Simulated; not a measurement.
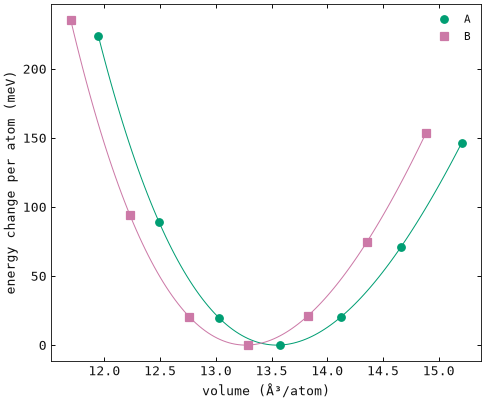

The figure compares two calculations of the energy against volume, each curve from its own zero. The first is for Rh, space group P6_3/mmc (No. 194).

The cell holds 2 atoms.

Computed with an electronic-structure code: plane-wave DFT, scalar-relativistic PAW made under PBE with cores redone for the functional, no dispersion; the given relaxed cell is scaled uniformly, energy at zero smearing counts from the unscaled cell, pressure at the given Fermi-Dirac smearing is positive in compression. Level: LDA, no spin polarisation.

| setting | value |
| --- | --- |
| wave cutoff | 420 eV |
| smearing width | 0.1 eV |
| k mesh | 15×15×8 |

In the second, the level changes from LDA to PBEsol, each curve being scaled from that level's own relaxed cell.

**Which of A and B is the second calculation, and what did the change do?**

A. The equilibrium volume rises from 13.27 to 13.55 Å³/atom (+2.1 %) and the bulk modulus falls from 315 to 293 GPa (−7.0 %).

V0 and the bulk modulus come from third-order Birch–Murnaghan fits.

Run times: 14 timed runs behind this (inputs of 2 atoms) took 1.1 to 2.5 s of wall time each (median 1.7 s), on 2 threads of Arm Neoverse V1 (where recorded). Some hosts were shared, and the program was a development build.
